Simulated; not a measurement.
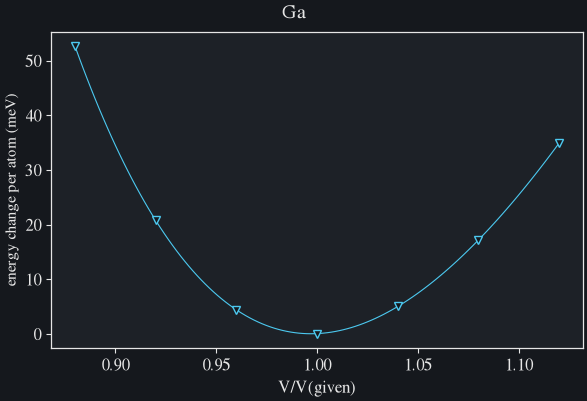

Plotted: energy change per atom against V/V(given) for Ga, space group C2/c (No. 15).

Starting cell:
```
Ga
1.0
     1.39700   -4.12541   -0.01742
     1.39700    4.12541   -0.01742
    -0.16059    0.00000    3.33449
Ga
2
Direct
  0.86684 0.13316 0.25000
  0.13316 0.86684 0.75000
```

Method: plane-wave DFT, scalar-relativistic PAW made under PBE with cores redone for the functional, no dispersion; the given relaxed cell is scaled uniformly, energy at zero smearing counts from the unscaled cell, pressure at the given Fermi-Dirac smearing is positive in compression. Level: PBE, no spin polarisation.

wave cutoff 420 eV; smearing width 0.1 eV; k mesh 13×13×11.

V(given) is 19.21 Å³/atom.

From this curve and the settings, what does the calculation give for the pressure at the same points?

The pressure falls from 8.53 GPa at V/V(given) 0.88 to −4.10 GPa at 1.12, and changes sign near 1.00.

```tsv
V/V(given)	pressure (GPa)
0.88	8.53
0.92	4.94
0.96	2.13
1.00	-0.07
1.04	-1.77
1.08	-3.08
1.12	-4.10
```

Note: bonds stretch with the cell, so the curve is stiffer than the relaxed crystal.

Run times: 7 timed runs behind this (PBE equation of state; inputs of 2 atoms) took 16 to 35 s of wall time each (median 23 s), on one thread of Intel Xeon Platinum 8259CL (Skylake/Cascade Lake). The hosts were shared, so the times are rough. The program was a development build.
